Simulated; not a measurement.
Input

```
crystal:
  lattice:
    - [3.208851, 0.0, 0.0]
    - [-1.604425, 2.778946, 0.0]
    - [0.0, 0.0, 5.240031]
  atoms:
    - { symbol: B, position: [0.0, 0.0, 0.0] }
    - { symbol: P, position: [0.0, 0.0, 0.375] }
    - { symbol: B, position: [0.33333333, 0.66666667, 0.5] }
    - { symbol: P, position: [0.33333333, 0.66666667, 0.875] }
basis:
  ecutwfc: 420
kpoints:
  mp_grid: { grid: [12, 12, 6] }
hamiltonian:
  xc: pbe
scf:
  occupations: { method: gaussian, width: 0.02 }
output:
  forces: true
  stress: true
  eigenvalues: true
  write_density: true
  write_potential: true
  elf: true
  volumetric_format: npy
relax:
  adjacent_minimum: "off"
  f_tol: 0.005
  max_steps: 80
  cell: { stress_tol: 0.05 }
```

Command:

```sh
dft run input.yaml --threads 1 --pin off --max-ram 2560MiB --backend cpu --events-out ev --progress --plain --runs-dir out
```

Below, planes, directions and counts refer to the conventional cell (a = 3.20 Å, b = 3.20 Å, c = 5.31 Å, α = 90.00°, β = 90.00°, γ = 120.00°).

The fields are those of the relaxed geometry.

Space group P6₃mc; a generated structure, not necessarily the stable one.

All numbers below come from DFT PBE, scalar-relativistic, plane waves, PAW.

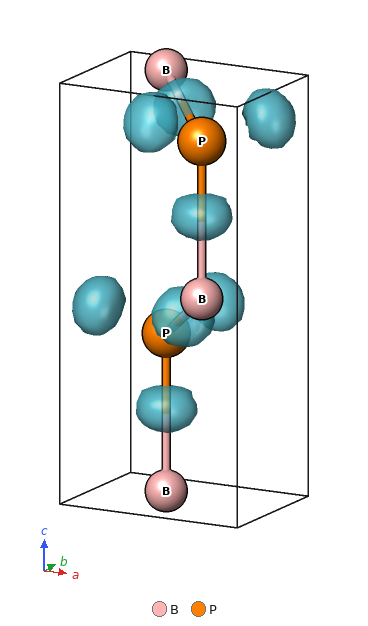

BP. Isosurface of the ELF at 0.9 (cyan), seen slightly off an axis. Core shells and regions of very low density are left out. Sticks mark near contacts.

In a PAW calculation such maps are meaningful between the atoms, not at the nuclei.

Question: Where are the electrons localised?

Answer: The surface consists of eight regions between bonded B–P atoms (shared pairs), counted in one cell of 4 atoms. Regions shared between cells count once. Along the contacts the grid gives the following. B–P (1.96 Å): the ELF peaks at about 0.95 between the atoms: localised, covalent bonding.

Question: Metal or insulator at this level of theory?

Answer: It is gapped, with a Kohn–Sham gap of 1.1 eV on the k-point mesh (the band edges may lie off the mesh, which would make the gap smaller).

Cost: the PBE cell relaxation behind this (4 atoms in its input) took 72 s (wall time) on one thread of Intel Xeon at 2.5 GHz (Skylake/Cascade Lake), with a peak memory of 0.38 GiB. The host was shared, and the program was a development build.
